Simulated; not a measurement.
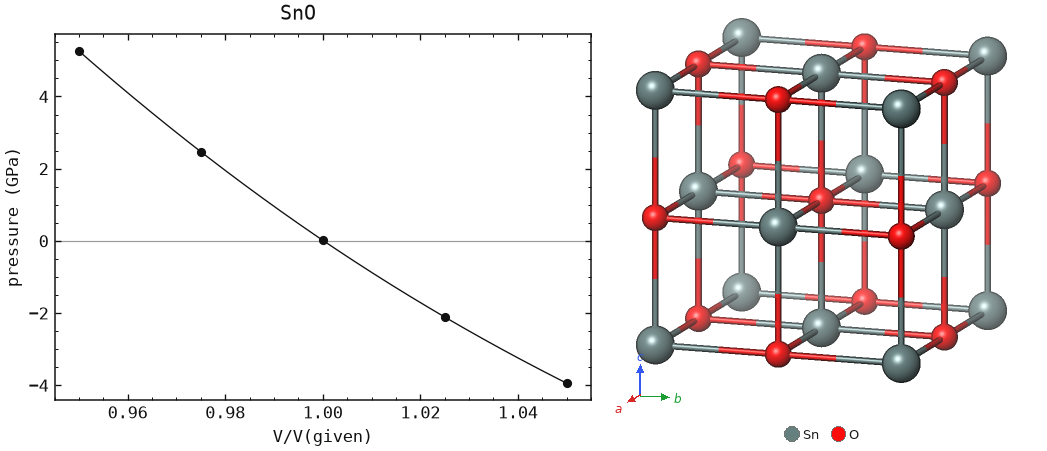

Method: periodic Kohn-Sham DFT of a crystal at fixed atoms, scaled to the stated factor times the given cell; pressure positive in compression. Level: PBE.

| setting | value |
| --- | --- |
| method | frozen-core PAW |
| relativity | scalar |
| k mesh | 14×14×14 |
| occupations | Fermi–Dirac |
| smearing width | 0.03 eV |
| wave cutoff | 420 eV |
| PAW set | soft_2 |

Cell as given: a = 3.619 Å, b = 3.619 Å, c = 3.619 Å, α = 60.00°, β = 60.00°, γ = 60.00°; 2 atoms.

Caption: Pressure against V/V(given) for SnO, space group Fm-3m (No. 225) (cell built by us, not taken from a database). The conventional cell is drawn beside the plot.

V(given) is 16.76 Å³/atom.

The pressure falls from 5.258 GPa at V/V(given) 0.950 to −3.944 GPa at 1.050, and changes sign near 1.000. The volume at zero pressure from a fit of the pressures is 16.8 Å³/atom. The bulk modulus from that fit is 91.3 GPa.

Limits of the calculation: small gap, it may come from the mesh.

Timing: 5 timed runs behind this (inputs of 2 atoms) needed 3.7 to 13 s of wall time each (median 3.9 s), on one thread (processor not recorded). The program was a development build.
